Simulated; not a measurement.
In3SbAs2

```yaml
crystal:
  lattice:
    - [6.55515, 0.00000, 0.10317]
    - [0.00000, 3.00727, 0.00000]
    - [-2.90179, 0.00000, 7.75008]
  atoms:
    - { symbol: In, position: [0.65429, 0.00038, 0.68629] }
    - { symbol: In, position: [0.34571, 0.00038, 0.31371] }
    - { symbol: In, position: [0.00000, 0.50127, 0.00000] }
    - { symbol: Sb, position: [0.00000, 0.00000, 0.50000] }
    - { symbol: As, position: [0.67127, 0.99985, 0.15563] }
    - { symbol: As, position: [0.32873, 0.99985, 0.84437] }
```

Space group P2/m (the run itself found P2); a structure generated by program, which may or may not match a known phase.

Theory: DFT PBE, scalar-relativistic, plane waves, PAW.

Q: What will maps of the valence pseudo-density and electron localisation function show?

A: In–As (2.85 Å): ρ at the midpoint is about 0.28 e/Å³; the ELF is about 0.50 at the midpoint and 0.25 at its lowest between the atoms.
Sb–As (2.94 Å): ρ at the midpoint is about 0.27 e/Å³; the ELF is about 0.50 at the midpoint.
In–Sb (3.14 Å): the density is about 0.21 e/Å³ at the midpoint; the ELF is about 0.50 at the midpoint.
In–In (3.07 Å): the density is about 0.19 e/Å³ at the midpoint; the ELF is about 0.35 at the midpoint (no shared electron pair shows on this line).
Bader's partition of the density gives In +0.21, Sb −0.01 and As −0.31 e.

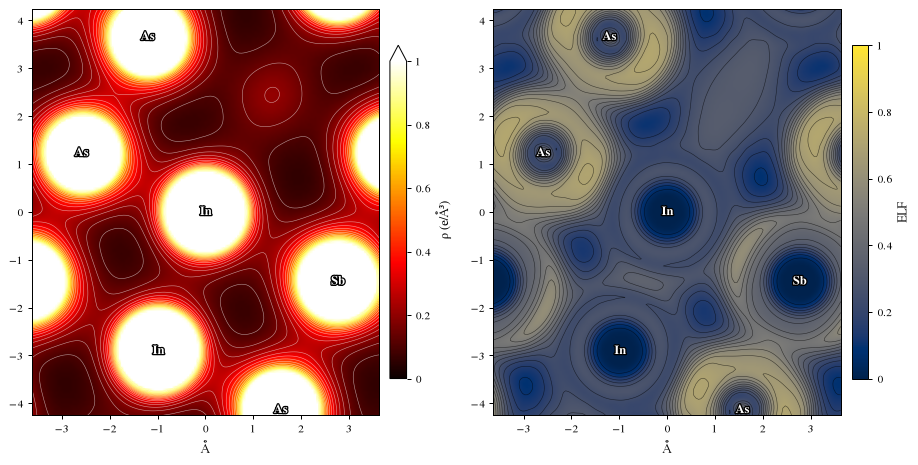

Computed valence pseudo-density and electron localisation function on the (010) plane of the conventional cell, in this order. 

In a PAW calculation such maps are meaningful between the atoms, not at the nuclei.

Timing: the PBE single point behind this (6 atoms in its input) needed 8 min on one thread of Intel Xeon at 2.7 GHz, with a peak memory of 1.6 GiB. Command: `dft run input.yaml --threads 1 --pin off --max-ram 2560MiB --backend cpu --events-out ev --progress --plain --runs-dir out`. The host was shared, and the program was a development build.
